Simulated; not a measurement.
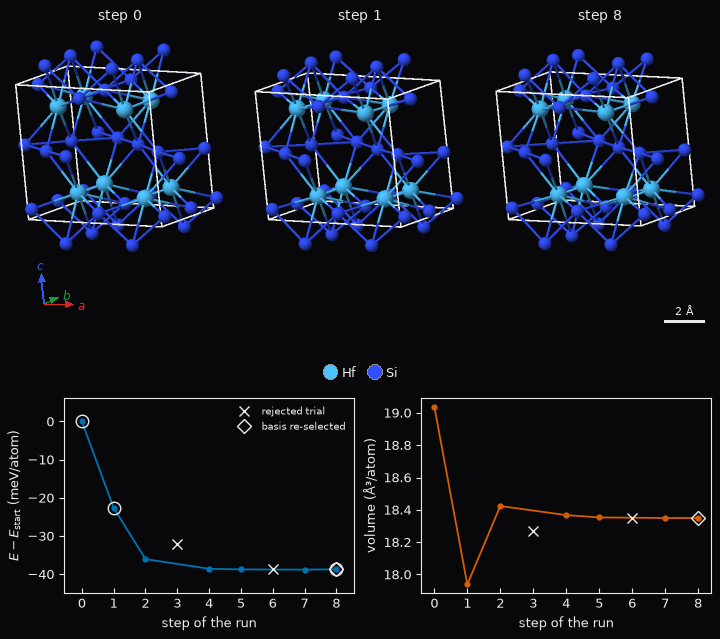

Frames of a relaxation of crystalline Hf2Si3 (a generated structure, set up in P1) (coarse preliminary run), marked on the history of the run. Style: ball-and-stick. Shown: the cell of the calculation, slightly off an axis.

Case: 4 of 16 Si atoms taken out at random.

The calculation used DFT PBEsol, scalar-relativistic, plane waves, PAW. Set-up: plane-wave cutoff 420 eV; k-point mesh 2 × 2 × 2; occupations gaussian; smearing width 0.1 eV; mesh shifted by (0.5, 0.5, 0.5); no spin polarisation; cell and atoms relaxed; force threshold 0.04 eV/Å; at most 50 steps.

**What happens along the run?**

Over 5 accepted moves (8 points after the start) the energy falls by 38.7 meV per atom. The largest force component goes from 1 to 0.014 eV/Å. The pressure goes from −3.12 to −0.01 GPa. The line search rejected the trial steps at points 3, 6 of the run, counted from 0. The SCF was repeated once at an unchanged geometry on a basis and grid sized afresh for the cell, which shifted the energy by 0.1 meV per atom at most. A Si atom moves most relative to the cell: 0.19 Å along [0 −1 −2]. Largest moves by element: Si 0.19 Å, Hf 0.13 Å. The drawn cell changes as follows: a 7.272 → 7.212 Å (−0.8 %), b 7.300 → 7.436 Å (+1.9 %), c 7.401 → 7.082 Å (−4.3 %), α 104.3° → 104.9°, β 90.0° → 89.5°, γ 90.0° → 89.3°; the volume changes by −3.6 %. Some distances before and after: Hf–Hf 3.539 → 3.258 Å, Hf–Hf 3.553 → 3.290 Å, Hf–Hf 3.529 → 3.303 Å, Hf–Hf 3.568 → 3.345 Å. Among the angles between lasting bonds that change: Hf–Si–Hf 126.1° → 120.8°, Hf–Si–Hf 123.5° → 118.8°, Hf–Si–Si 117.1° → 121.9°. The space group stays P1 (No. 1). Energy changes below include the shifts from bases selected anew. From step 0 to 1: a Hf atom moves most (0.17 Å), volume −5.8 %, energy −22.6 meV per atom. From step 1 to 8: Hf and Si atoms move most (0.10 Å), volume +2.3 %, energy −16.1 meV per atom.

| step | E − E(0), meV/atom | largest force component, eV/Å | pressure, GPa | volume, Å³/atom | note |
| --- | --- | --- | --- | --- | --- |
| 0 | 0.00 | 1.0034 | -3.12 | 19.038 |  |
| 1 | -22.63 | 0.9869 | 3.84 | 17.938 |  |
| 2 | -36.05 | 0.2364 | -0.05 | 18.424 |  |
| 3 | -31.96 | 0.3421 | -0.10 | 18.271 | rejected |
| 4 | -38.57 | 0.0584 | -0.10 | 18.367 |  |
| 5 | -38.74 | 0.0571 | -0.02 | 18.353 |  |
| 6 | -38.74 | 0.0690 | 0.01 | 18.347 | rejected |
| 7 | -38.80 | 0.0142 | 0.00 | 18.349 |  |
| 8 | -38.70 | 0.0143 | -0.01 | 18.349 | same geometry, new basis |

Limits of the set-up: the k-point mesh may be coarse for a cell with partly filled bands.

The PBEsol cell relaxation behind this (20 atoms in its input) took 53 s (wall time) on 4 threads of Intel Xeon 6975P-C (Granite Rapids), with a peak memory of 1.4 GiB. The command was `dft run input.yaml --threads 4 --pin off --max-ram 9216MiB --backend cpu --events-out ev --progress --plain --runs-dir out`. The host was shared, and the program was a development build.
